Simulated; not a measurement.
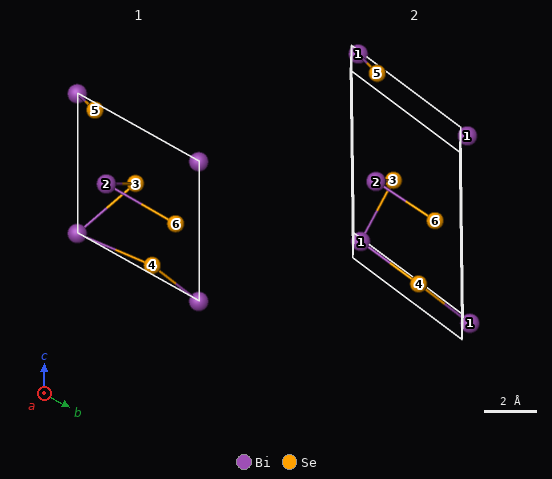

Two geometries of crystalline BiSe₂ (built on the SiO2-122 type type), drawn at one scale. One is the start of a relaxation, the other its converged end. The picture is a ball-and-stick view of the cell of the calculation, seen along the a axis.

Theory: DFT, PBEsol, plane waves, PAW. Set-up: plane-wave cutoff 420 eV; k-point mesh 4 × 4 × 4; occupations fermi dirac; smearing width 0.05 eV; no spin polarisation; cell and atoms relaxed; force threshold 0.01 eV/Å; at most 120 steps.

> Which one is relaxed?

Structure 2 is the relaxed one. Case: shaken. After 34 accepted moves (47 points after the start) the energy has fallen by 231 meV per atom. Largest force component: 0.93 eV/Å at the start, 0.0056 eV/Å at the end. Pressure: 0.27 GPa at the start and −0.02 GPa at the end. The line search rejected the trial steps at points 8, 12, 14, 16, 25, 26, 30, 33 and more of the run, counted from 0. At 3 points the geometry stayed and the basis and grid were re-selected for the new cell (energy shift of 7.2 meV per atom at most each time). Se6 moves most relative to the cell: 0.72 Å along [2 −1 2]. By element the largest moves are Se 0.72 Å, Bi 0.66 Å. The volume changes by +8.1 %, with a 5.937 → 5.884 Å (−0.9 %), b 5.743 → 5.516 Å (−3.9 %), c 5.874 → 7.928 Å (+35.0 %), α 108.6° → 117.1°, β 111.2° → 121.5°, γ 108.2° → 98.7°. Among the contacts that change: Bi1–Se6 3.353 → 5.216 Å, Se4–Se6 3.185 → 4.261 Å, Se3–Se5 3.358 → 4.262 Å, Se3–Se4 3.290 → 4.188 Å. Among the angles between lasting bonds that change: Bi1–Se3–Bi2 147.5° → 112.9°, Se3–Bi2–Se4 66.4° → 99.7°, Se3–Bi1–Se4 63.8° → 96.5°. The space group stays P1 (No. 1). Cost: 14 min on 2 threads of Intel(R) Xeon(R) Processor @ 2.70GHz (shared host), peak memory 0.63 GiB.
